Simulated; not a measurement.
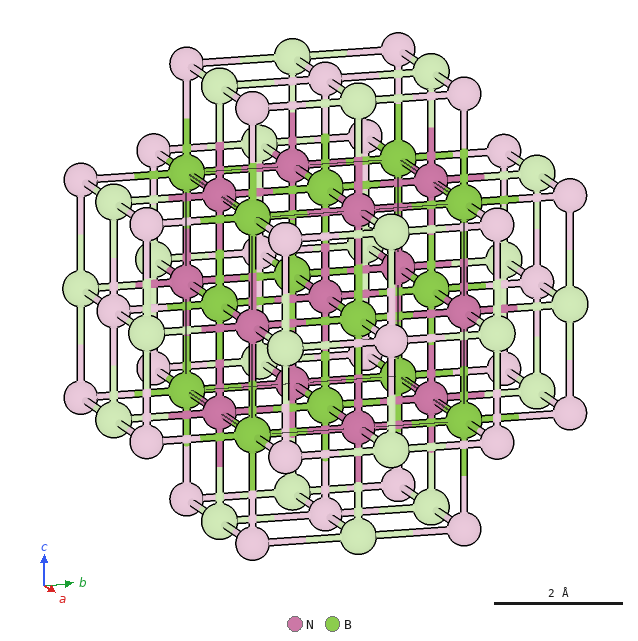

A ball-and-stick rendering, viewed slightly off an axis. Lines trace the edges of the drawn cell (a repeat of the simulation cell). Neighbours across the faces are drawn wherever a bond reaches them, in fainter colours.

BN, a = 3.492 Å, b = 3.492 Å, c = 3.492 Å, α = 90.00°, β = 90.00°, γ = 90.88°. Strictly the space group is Immm (No. 71, within 0.01 Å). It is a distorted form of a face-centred cubic structure, space group Fm-3m (No. 225) within 0.25 Å: rock salt (NaCl type). The initial geometry was a structure type filled with these elements by a generator (whether the compound takes this form wasn't checked). The cell was then strained or its atoms displaced on purpose. A calculation with the program used it as input.

This one geometry was computed with an electronic-structure code (DFT, plane waves, PAW) at three levels of theory: PBE, HSE06 and r2SCAN. It was relaxed with r2SCAN and then strained.

**Which level gives the highest pressure at this volume, and what does that say about its equilibrium volume?**

Highest: PBE (4.0 GPa), which points to the largest equilibrium volume. Lowest, with the smallest volume: HSE06 (-8.3 GPa). Levels within 0.5 GPa of each other can't be told apart.

**How does the band gap change with the level of theory?**

PBE: a gap of 1.06 eV, indirect; r2SCAN: a gap of 1.20 eV, indirect; HSE06: a gap of 2.17 eV, indirect.

**Collect the results in a table.**

| level | cutoff (eV) | k-mesh of the run's cell | gap (eV) | pressure (GPa) |
| --- | --- | --- | --- | --- |
| PBE | 420 | 12×12×12 | 1.06 | 4.0 |
| HSE06 | 420 | 8×8×8 | 2.17 | -8.3 |
| r2SCAN | 500 | 12×12×12 | 1.20 | 0.1 |

Gaps are taken on the k-mesh, the band path or extra points of each run.

Wall times with 2 atoms in the input: PBE single point, 0.82 s; r2SCAN single point, 1.4 s; HSE06 single point, 12 s. They ran on 4 threads (processor not recorded). This isn't a like-for-like benchmark. The program was a development build.
